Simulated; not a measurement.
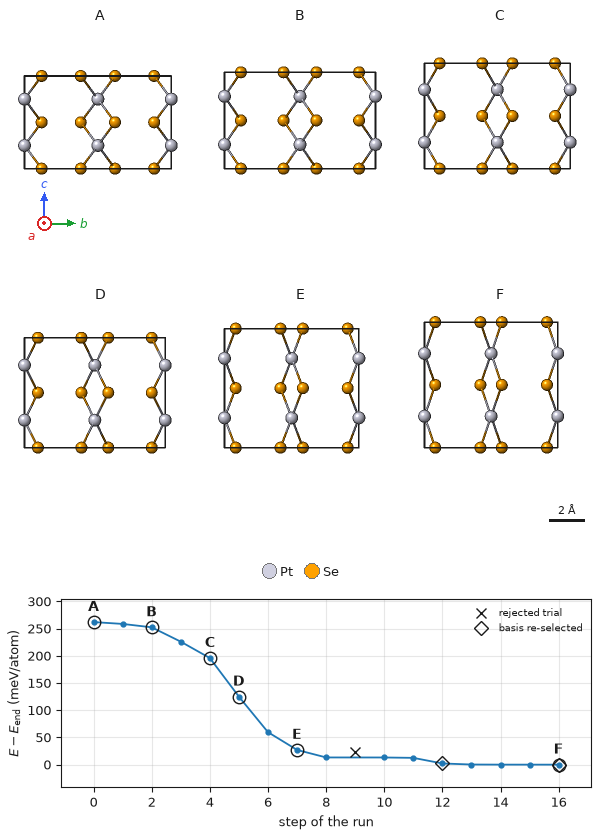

Frames of a relaxation of crystalline PtSe2 (built on the SiS2-72 type type), marked on the history of the run. Style: ball-and-stick. Shown: the conventional cell (2 times the calculation's cell), along the a axis. Lengths and directions refer to the drawn axes.

The calculation used DFT, r2SCAN+rVV10, plane waves, PAW. Settings: plane-wave cutoff 500 eV; k-point mesh 6 × 6 × 6; occupations fermi dirac; smearing width 0.03 eV; no spin polarisation; cell and atoms relaxed; force threshold 0.01 eV/Å; at most 120 steps.

**Describe the path.**

The largest moves relative to the cell, 0.36 Å, are those of Se atoms. Pt stays in place. The drawn cell changes as follows: a 5.316 → 4.982 Å (−6.3 %), b 8.624 → 7.826 Å (−9.3 %), c 5.445 → 7.372 Å (+35.4 %); the volume changes by +15.1 %. Among the contacts that change: Se–Se 3.220 → 4.221 Å, Se–Se 4.122 → 3.185 Å, Se–Se 2.647 → 2.411 Å, Pt–Se 2.470 → 2.436 Å. Among the angles between lasting bonds that change: Pt–Se–Pt 66.9° → 98.3°, Se–Pt–Se 113.1° → 81.7°, Se–Pt–Se 86.5° → 106.2°. The space group stays Ibam (No. 72). After 13 accepted moves (16 points after the start) the energy has fallen by 262 meV per atom. Largest force component: 0.07 eV/Å at the start, 0.001 eV/Å at the end. The pressure goes from 1.51 to 0.01 GPa. The line search rejected the trial step at point 9 of the run, counted from 0. At 2 points the geometry stayed and the basis and grid were re-selected for the new cell (energy shift of 10.3 meV per atom at most each time). Cost: 5 min on 2 threads of AMD EPYC 7R13 Processor (Zen 3), with other jobs on the host, peak memory 1.4 GiB. Energy changes below include the shifts from bases selected anew. From step 0 to 2: Se atoms move most (0.09 Å), volume +7.6 %, energy −9.6 meV per atom. From step 2 to 4: Se atoms move most (0.11 Å), volume +2.7 %, energy −56.5 meV per atom. From step 4 to 5: Se atoms move most (0.07 Å), volume +1.7 %, energy −71.0 meV per atom. From step 5 to 7: Se atoms move most (0.10 Å), volume +1.5 %, energy −97.9 meV per atom. From step 7 to 16: Se atoms move most (0.06 Å), volume +1.0 %, energy −27.1 meV per atom.

```tsv
step	E − E(0), meV/atom	largest force component, eV/Å	pressure, GPa	volume, Å³/atom	note
0	0.00	0.0702	1.51	20.801	
1	-3.40	0.1967	-1.49	22.688	
2	-9.64	0.1170	-0.25	22.388	
3	-36.04	0.2187	1.95	22.498	
4	-66.15	0.3922	2.28	22.987	
5	-137.15	0.5245	1.07	23.366	
6	-202.42	0.0777	1.10	23.498	
7	-235.04	0.2122	0.14	23.713	
8	-248.87	0.0722	-0.75	23.868	
9	-238.27	0.6710	1.21	23.306	rejected
10	-248.94	0.1128	0.43	23.810	
11	-249.62	0.0082	-0.02	23.788	
12	-259.94	0.0061	0.63	23.788	same geometry, new basis
13	-261.87	0.0689	0.12	24.068	
14	-262.06	0.0125	0.00	24.000	
15	-262.08	0.0010	0.01	23.950	
16	-262.11	0.0010	0.01	23.950	same geometry, new basis
```
